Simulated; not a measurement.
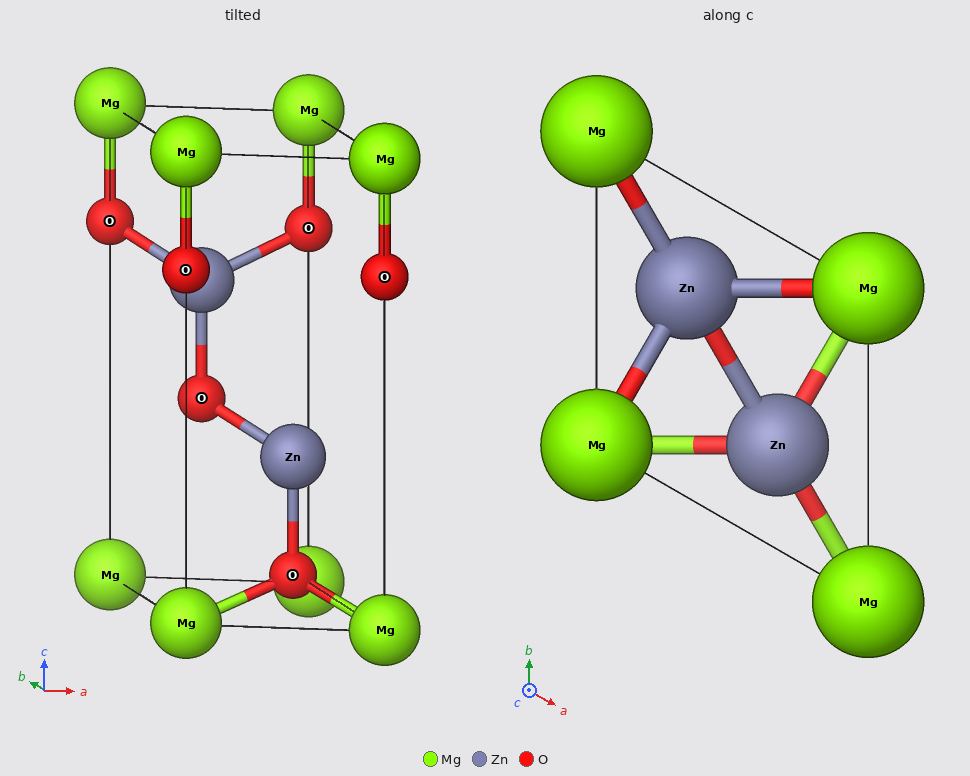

Structure drawing (ball-and-stick), viewed slightly off an axis and along the c axis. One conventional unit cell is framed, with atoms on its boundary repeated. Cell: a = 3.27 Å, b = 3.27 Å, c = 7.96 Å, α = 90.00°, β = 90.00°, γ = 120.00°.

Its origin is a structure type filled with these elements by a generator (whether the compound takes this form wasn't checked). Earlier steps of the study, as a rule a relaxation of our own, may have changed the cell and positions, so they can lie some per cent off the listed ones. An electronic-structure calculation with the program was run on it.

### What can be read from this drawing?

Formula: MgZn2O3. It belongs to space group P3m1 (No. 156) and has a primitive hexagonal lattice. The cell has 6 atoms, namely 1 Mg, 2 Zn, 3 O. Mg is coordinated by four O in a tetrahedral arrangement at about 2.0 Å. Zn is coordinated by four O in a tetrahedral arrangement at about 2.0 Å. O takes three kinds of site: 1a with three Zn and one Mg in a tetrahedral arrangement (about 2.0 Å to Zn, 2.0 Å to Mg); 1b with four Zn in a tetrahedral arrangement at about 2.0 Å; 1c with three Mg and one Zn in a tetrahedral arrangement (about 2.0 Å to Mg, 2.0 Å to Zn). The bonds build a three-dimensional framework.

Method used: DFT PBE, scalar-relativistic, plane waves, PAW. It ran with a basis cut at 420 eV, 12×12×4 k-mesh, Gaussian smearing of 0.02 eV, no spin polarisation.

### Predict the gap.

A semiconductor at this level, with a gap of 1.24 eV, direct.

### How are the electrons shared out in a Bader analysis?

Mg +1.70 e; Zn +1.19 e; O -1.56 to -1.21 e.

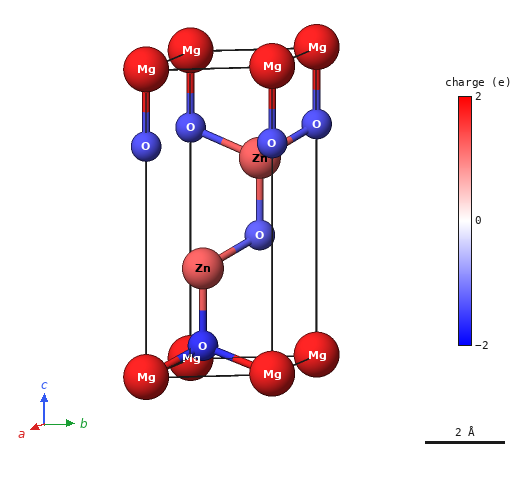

The atoms coloured by those charges. The run's cell of 6 atoms is drawn.

### Is this an equilibrium geometry for the method given?

Yes. The largest force is 0.01 eV/Å. The pressure is 0.0 GPa, close to zero.

Cost: the PBE single point behind this (6 atoms in its input) took 4 min of wall time on one thread of Intel Xeon at 2.5 GHz (Skylake/Cascade Lake), with a peak memory of 0.61 GiB. Command: `dft run input.yaml --threads 1 --pin off --max-ram 2560MiB --backend cpu --events-out ev --progress --plain --runs-dir out`. The host was shared, and the program was a development build.
